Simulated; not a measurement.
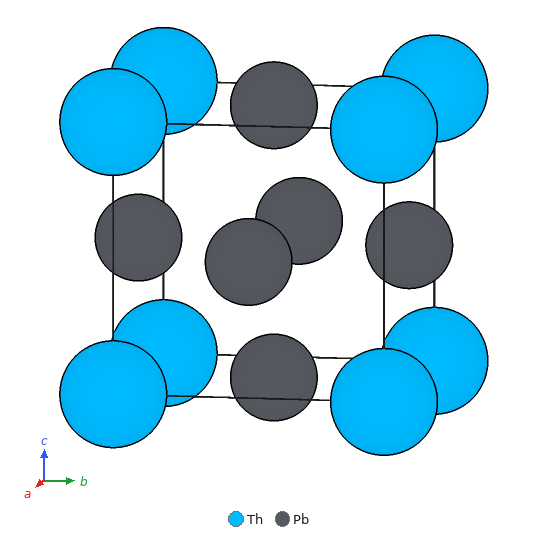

An orthographic spheres-only view of the structure, slightly off an axis. The box is the simulation cell; atoms on or close to its faces, edges and corners are drawn wherever they repeat.

```xyz
4
Lattice="4.9255 0.0000 0.0000 0.0000 4.9255 0.0000 0.0000 0.0000 4.9255" Properties=species:S:1:pos:R:3 pbc="T T T"
Th    0.0000    0.0000    0.0000
Pb    0.0000    2.4628    2.4628
Pb    2.4628    0.0000    2.4628
Pb    2.4628    2.4628    0.0000
```

Level of theory and settings: DFT, PAW plane waves, HSE06, E_cut = 420 eV, the zone sampled with 2×2×2 points, Fermi-Dirac smearing of 0.1 eV, no spin polarisation.

> What net charge does each kind of atom have (Bader)?

Th +1.66 e; Pb -0.55 e.

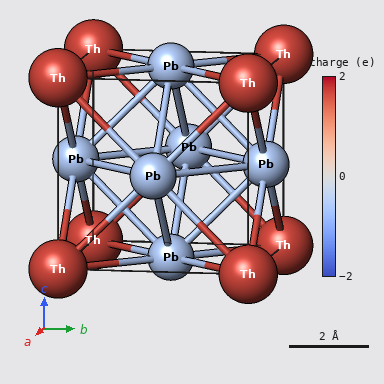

The atoms coloured by those charges.

The structure is a generated cell, made by putting these elements into a known structure type (the compound may or may not exist in this form); no relaxation was done. It went into a calculation with the program.

Cost: the run behind this (4 atoms in its input) took 14 s on 2 threads (processor not recorded). The program was a development build.
